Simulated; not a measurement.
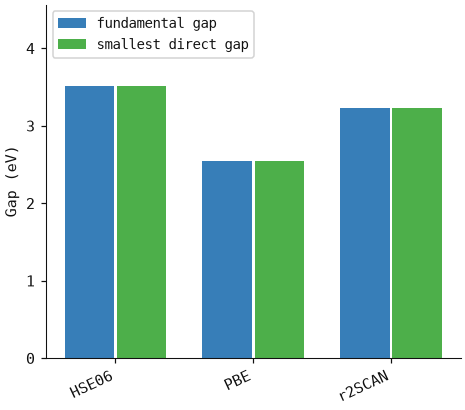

Gaps of MgSe, space group I-4m2, 2 atoms in the cell, zincblende type, epitaxial (xy) strain +1.5%, at several levels of theory on one cell (plane waves and PAW; edges over the mesh and the special points).

Question: How does the gap depend on the level, and does its kind change?

Answer: In rising order: PBE 2.54 eV, r2SCAN 3.23 eV and HSE06 3.51 eV. It is direct at every level.

Cost: 3 timed runs behind this (inputs of 2 atoms) took 1.8 to 36 s of wall time each, on 4 threads of Arm Neoverse V1. The hosts were shared, and the program was a development build.
